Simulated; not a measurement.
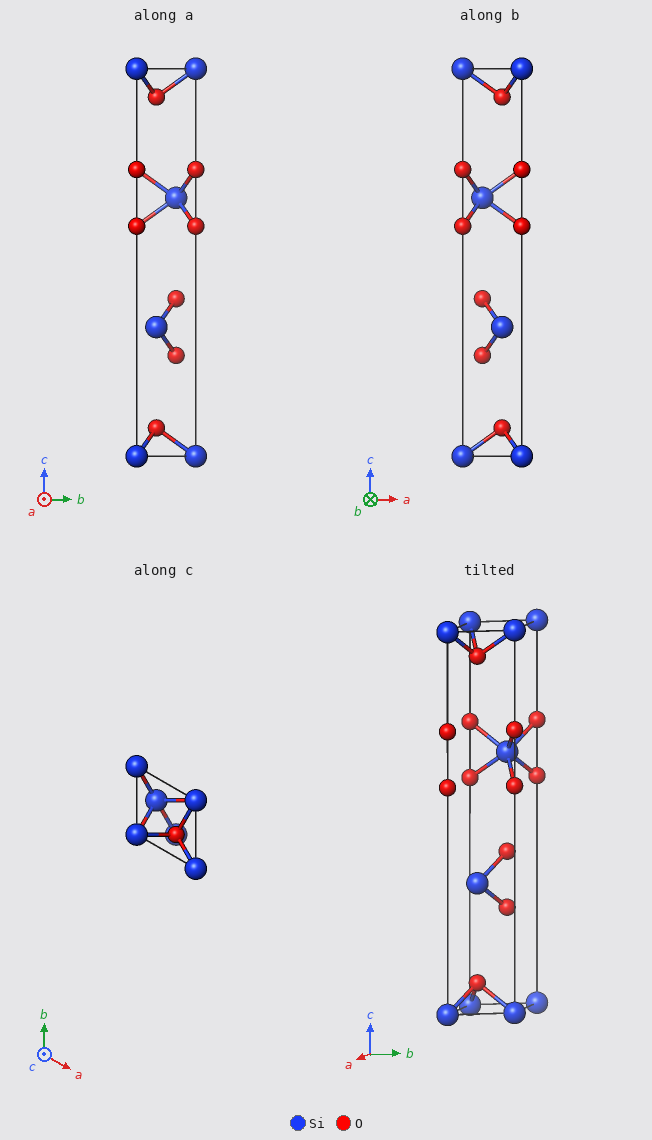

Crystal structure, ball-and-stick style, seen along the a axis, along the b axis, along the c axis and slightly off an axis. The lines enclose the conventional unit cell; boundary atoms appear with their images.

Lattice parameters: a = 2.613 Å, b = 2.613 Å, c = 14.840 Å, α = 90.00°, β = 90.00°, γ = 120.00°.

Set out the cell and atoms as a table of Wyckoff sites, with free fractional coordinates to two decimals.

Space group R3m:H (No. 160).
```
atom  site       x       y       z
  Si    3a  0.6667  0.3333  0.3333
   O    3a  0.6667  0.3333    0.07
   O    3a  0.3333  0.6667    0.26
```

Starting structure: a structure type filled with these elements by a generator (whether the compound takes this form wasn't checked). Earlier steps of the study may have refined or changed the cell and positions. The program was used for an electronic-structure calculation on it.

Timing: the PBE+D3(BJ) single point behind this (6 atoms in its input) needed 4.3 s on one thread of AMD EPYC 7R43 (Zen 3), with a peak memory of 0.39 GiB. The host was shared, so the time is rough. The program was a development build.
